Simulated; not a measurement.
# NaF: what the fields show

```cif
data_structure
_symmetry_space_group_name_H-M 'P 1'
_symmetry_Int_Tables_number 1
_cell_length_a 2.7935
_cell_length_b 2.7935
_cell_length_c 2.7935
_cell_angle_alpha 90.000
_cell_angle_beta 90.000
_cell_angle_gamma 90.000
_cell_volume 21.80
loop_
_atom_site_label
_atom_site_type_symbol
_atom_site_fract_x
_atom_site_fract_y
_atom_site_fract_z
_atom_site_occupancy
Na1 Na 0.00000 0.00000 0.00000 1
F1 F 0.50000 0.50000 0.50000 1
```

Space group Pm-3m; started from the CsCl prototype, which need not be the ambient phase.

These are results of DFT, HSE06, plane waves, PAW, not measurements.

The density is the valence pseudo-density of a PAW calculation; it isn't the true density close to the nuclei.

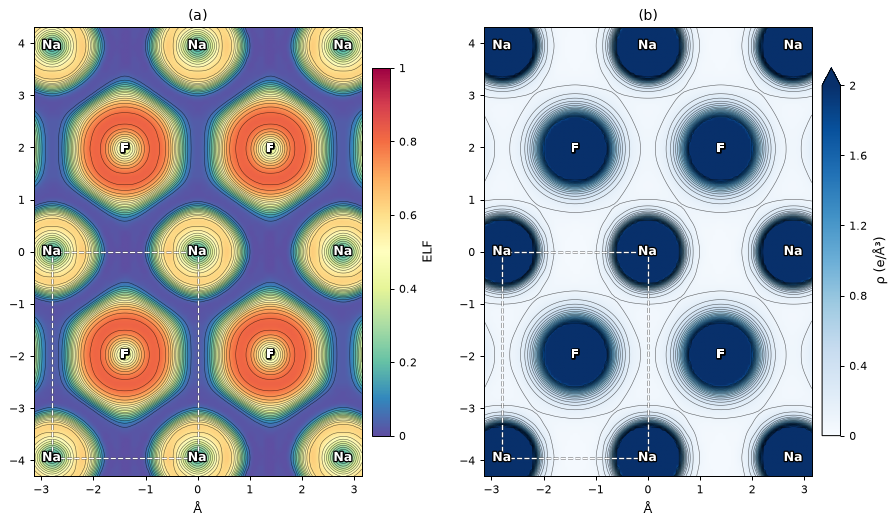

Figure 1. (a) electron localisation function; (b) valence electron density on the (110) plane of the conventional cell.

What do the fields say about this system?

- Atoms in the plane: Na and F.
- Na–F (2.42 Å): ρ is about 0.12 e/Å³ halfway; the ELF is about 0.05 at the midpoint (an ionic contact with no shared pair).
- Between the atoms the lowest density in this plane is 0.03 e/Å³.
- The features right at Na lie inside the PAW spheres, where the map follows smoothed inner orbitals and isn't to be read closely.

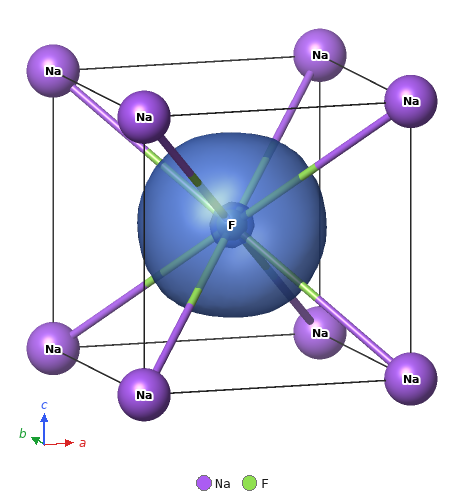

Figure 2. Isosurface of the ELF at 0.6 (blue), seen slightly off an axis. Only the valence region is drawn (cores and ρ < 0.01 e/Å³ removed). Sticks mark near contacts.

Where are the electrons localised?

The ELF exceeds this value in one region wrapped around F (its valence shell), counted in one cell of 2 atoms. Regions shared between cells count once.

Metal or insulator at this level of theory?

It is gapped, with a Kohn–Sham gap of 8.3 eV at the computed k-points (the band edges may lie off the mesh, which would make the gap smaller).

Time and hardware: the HSE06 single point behind this (2 atoms in its input) needed 3.4 s (wall time) on 4 threads of Arm Neoverse N1, with a peak memory of 0.41 GiB. Command: `dft run input.yaml --threads 4 --pin off --max-ram 3686MiB --backend cpu --events-out ev --progress --plain --runs-dir out`. The host was shared, so the time is rough. The program was a development build.
